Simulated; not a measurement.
```xyz
4
Lattice="0.0000 2.6672 2.6672 2.6672 0.0000 2.6672 5.3344 5.3344 0.0000" Properties=species:S:1:pos:R:3 pbc="T T T"
Mo    0.0000    0.0000    0.0000
S     1.3336    1.3336    1.3336
Mo    2.6672    2.6672    0.0000
S     4.0008    4.0008    1.3336
```

Space group F-43m (the run itself found R3m); started from the zinc blende prototype, which need not be the ambient phase; the program warned that a starting moment wasn't kept; spin-polarised, but the moments vanished.

All numbers below come from an electronic-structure code, DFT PBE, scalar-relativistic, plane waves, PAW.

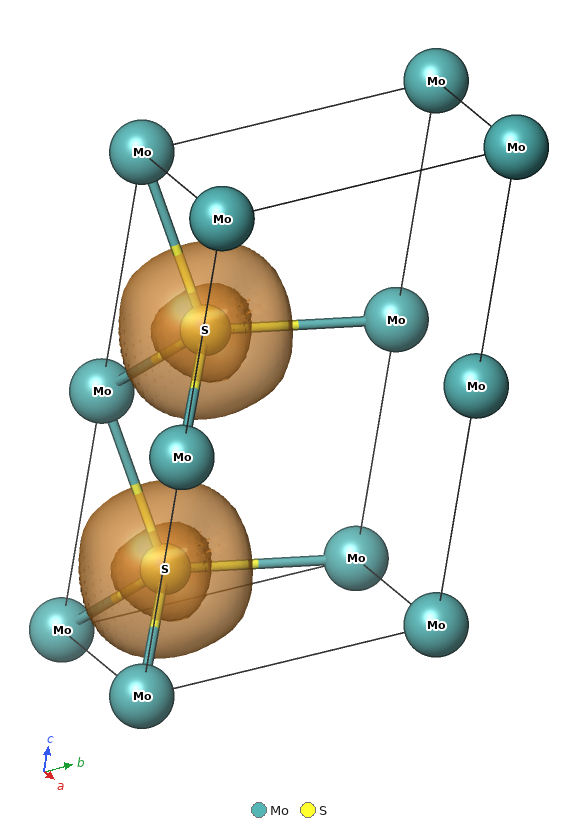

MoS. Isosurface of the electron localisation function at 0.7 (orange), seen slightly off an axis. Core shells and regions of very low density are left out. Sticks mark near contacts.

Core electrons are frozen (PAW), and the valence fields are smoothed inside the atomic spheres.

**What do the ELF domains correspond to?**

At this value the surface marks out two regions wrapped around S (the valence shell of each), counted in one cell of 4 atoms. Regions shared between cells count once. Along the contacts the grid gives the following. Mo–S (2.31 Å): the ELF peaks at about 0.85 in the valence shell of S, 0.8 Å from its nucleus, and is about 0.40 at the midpoint.

Time and hardware: a run of the PBE single point behind this (4 atoms in its input) took 21 s of wall time on one thread of AMD EPYC 9R45 (Zen 5), with a peak memory of 0.72 GiB. Launch command: `dft run input.yaml --threads 1 --pin off --max-ram 2560MiB --backend cpu --events-out ev --progress --plain --runs-dir out`. The host was shared with other jobs. The program was a development build.
